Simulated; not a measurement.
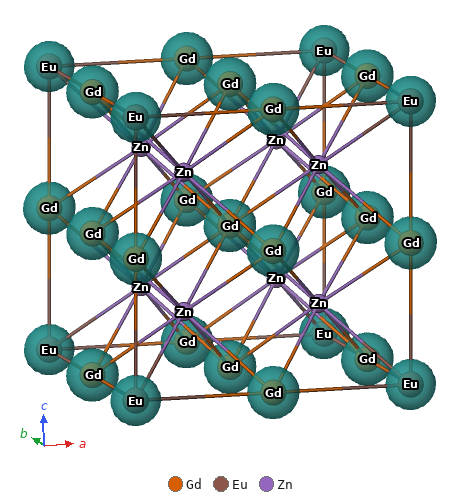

The picture shows: EuGd$_{7}$Zn$_{8}$. Isosurface of the spin density (up minus down) at +1.5 e/Å³ (teal), seen slightly off an axis. Sticks mark near contacts.

Built by placing these elements on a known structure type; no Hubbard U on the f states and no spin–orbit coupling; the program warned that this state isn't the lowest known; spin-polarised.

Method: DFT PBE, scalar-relativistic, plane waves, PAW.

The density is the valence pseudo-density of a PAW calculation; it isn't the true density close to the nuclei.

```xyz
16
Lattice="0.0001 0.0000 -7.2504 0.0000 -7.2471 0.0000 -7.2493 0.0000 0.0001" Properties=species:S:1:pos:R:3 pbc="T T T"
Gd   -0.0041   -3.6289   -3.6407
Gd   -0.0045   -3.6273   -0.0128
Gd   -0.0033   -0.0031   -3.6404
Eu   -0.0040   -0.0047   -0.0123
Gd   -3.6285   -3.6283   -3.6372
Gd   -3.6281   -3.6262   -0.0153
Gd   -3.6294   -0.0033   -3.6381
Gd   -3.6285   -0.0051   -0.0151
Zn   -1.8459   -1.8482   -1.8619
Zn   -1.8515   -1.8486   -5.4165
Zn   -1.8473   -5.4071   -1.8583
Zn   -1.8529   -5.4067   -5.4200
Zn   -5.4114   -1.8495   -1.8609
Zn   -5.4057   -1.8500   -5.4175
Zn   -5.4100   -5.4058   -1.8572
Zn   -5.4043   -5.4053   -5.4210
```

> Which atoms carry the moments, and with what signs?

The spin density sits on Gd: +7.1 μB (×7); Eu: +6.8 μB in one cell of 16 atoms: parallel moments (a ferromagnetic arrangement) in this solution. The cell of the calculation (16 atoms) carries 58.5 μB of net spin moment.

The PBE cell relaxation behind this (16 atoms in its input) needed 12 min of wall time on 8 threads of Arm Neoverse V1, with a peak memory of 5 GiB. Launch command: `dft run input.yaml --threads 8 --pin off --max-ram 14336MiB --backend cpu --events-out ev --progress --plain --runs-dir out`. The host was shared, and the program was a development build.
